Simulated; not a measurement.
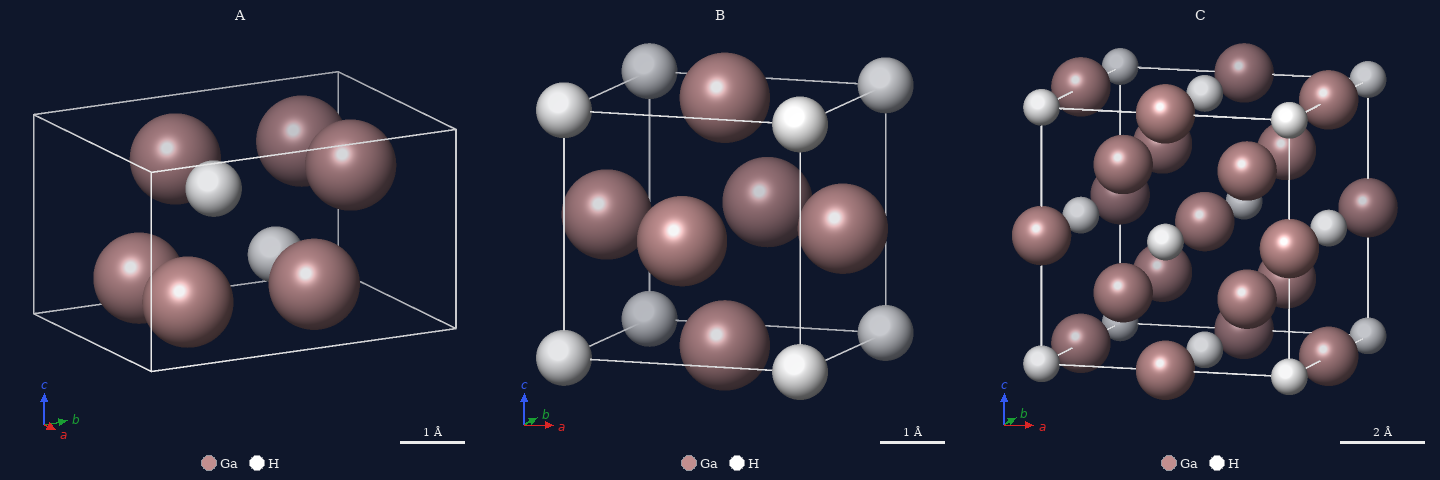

Three structures of Ga₃H, each relaxed to rest (conventional cells in solid outline, small ones repeated, each panel with its own scale). Method: DFT PBE, scalar-relativistic, plane waves, PAW, without spin polarisation.

Give the type and space group of each panel.

A: 8 atoms a cell on a primitive hexagonal lattice, P6_3/mmc; B: Cu₃Au (L1₂) type, Pm-3m; C: D0₃ (BiF₃ or Fe₃Al type), Fm-3m.

Rank them by energy, lowest first.

A, then C (+89 meV/atom) and B (+135 meV/atom), energies at zero smearing.

Collect the results in a table.

| panel | structure | E − E(lowest) (meV/atom) | volume (Å³/atom) | gap (eV) |
| --- | --- | --- | --- | --- |
| A | P6_3/mmc | 0 | 16.0 | metal |
| C | Fm-3m | 89 | 15.4 | metal |
| B | Pm-3m | 135 | 15.7 | metal |

Some of these may be structure types tried for this composition rather than known phases, and the most stable form need not be among them. Gaps are taken on the k-mesh, the band path or extra points of each run.

Wall-clock times: PBE single point (4 atoms), 37 s on one thread of Arm Neoverse V2; PBE cell relaxation (2 runs, 4 to 8 atoms), 29 s to 7.1 min each on one thread of AMD EPYC 7R43 (Zen 3). This isn't a like-for-like benchmark. The hosts were shared, and the program was a development build.
